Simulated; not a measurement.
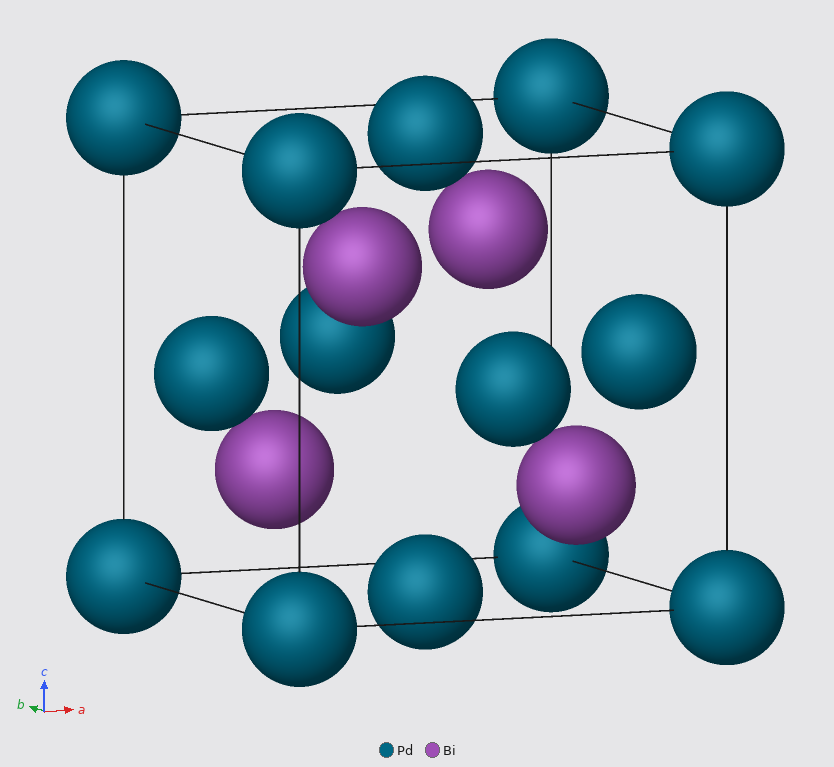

The image is a spheres-only drawing of a crystal, viewed slightly off an axis. The box is the conventional unit cell; atoms on or close to its faces, edges and corners are drawn wherever they repeat. Cell: a = 6.15 Å, b = 6.15 Å, c = 6.15 Å, α = 90.00°, β = 90.00°, γ = 90.00°.

It goes back to a structure type filled with these elements by a generator (whether the compound takes this form wasn't checked). Earlier steps of the study, as a rule a relaxation of our own, may have changed the cell and positions, so they can lie some per cent off the listed ones. An electronic-structure calculation with the program was run on it.

What is this?

Answer. Formula: BiPd. It is face-centred cubic, space group F-43m (No. 216). The prototype is zinc blende (sphalerite type). With Z = 4, the cell contains 4 Bi, 4 Pd. The Pd atoms are each bonded to four Bi in a tetrahedral arrangement at about 2.7 Å. Around each Bi lie four Pd in a tetrahedral arrangement at about 2.7 Å.

The numbers come from DFT r2SCAN, scalar-relativistic, plane waves, PAW, using a plane-wave cutoff of 500 eV, k-points about 0.18 Å⁻¹ apart, Gaussian smearing of 0.05 eV, no spin polarisation.

Does it come out as a metal, or with a gap?

Answer. No gap: in this calculation bands cross the Fermi level.

What net charge does each kind of atom have (Bader)?

Answer. Bi +0.45 e; Pd -0.45 e.

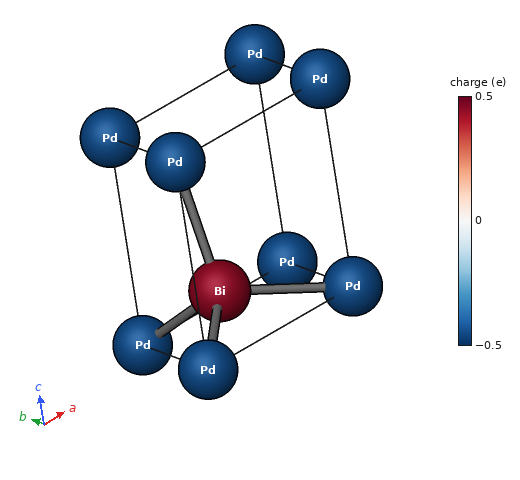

The atoms coloured by those charges. The run's cell of 2 atoms is drawn, so axes and origin can differ from the first picture.

Is this an equilibrium geometry for the method given?

Answer. Yes. All forces vanish to within 0.01 eV/Å. The pressure is 0.0 GPa, close to zero.

Timing: the r2SCAN single point behind this (2 atoms in its input) needed 35 s (wall time) on 2 threads of Arm Neoverse V2, with a peak memory of 0.52 GiB. The command was `dft run input.yaml --threads 2 --pin off --max-ram 2662MiB --backend cpu --events-out ev --progress --plain --runs-dir out`. The host was shared, and the program was a development build.
